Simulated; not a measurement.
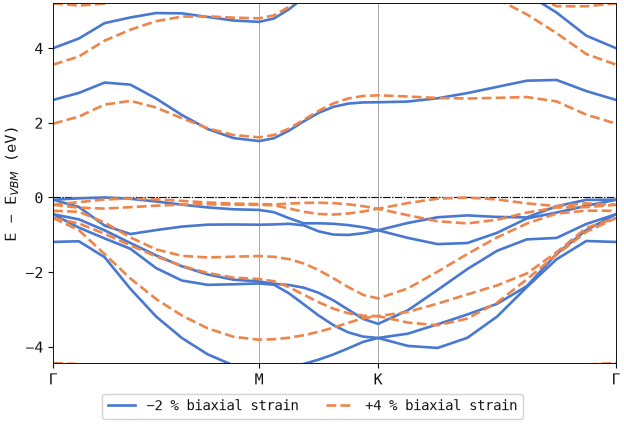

Band structures of SnS$_{2}$ (slab), 3 atoms in the cell, in two conditions, on a common k axis. Each is counted from its own valence-band top. Method: DFT PBE+D3(BJ), scalar-relativistic, plane waves, PAW, no spin polarisation.

### What does the change do to the gap?

With −2 % biaxial strain the gap along the path is 1.51 eV, indirect; with +4 % biaxial strain the gap along the path is 1.61 eV, indirect. The change is 0.10 eV from the first to the second.

The top valence band spans 0.9 eV in the first set and 0.3 eV in the second.

Time and hardware: of two timed runs behind this (PBE+D3(BJ) relaxation), the shorter took 24 s of wall time and the longer 46 s, on one thread of Arm Neoverse V2. Shared hosts; development build.
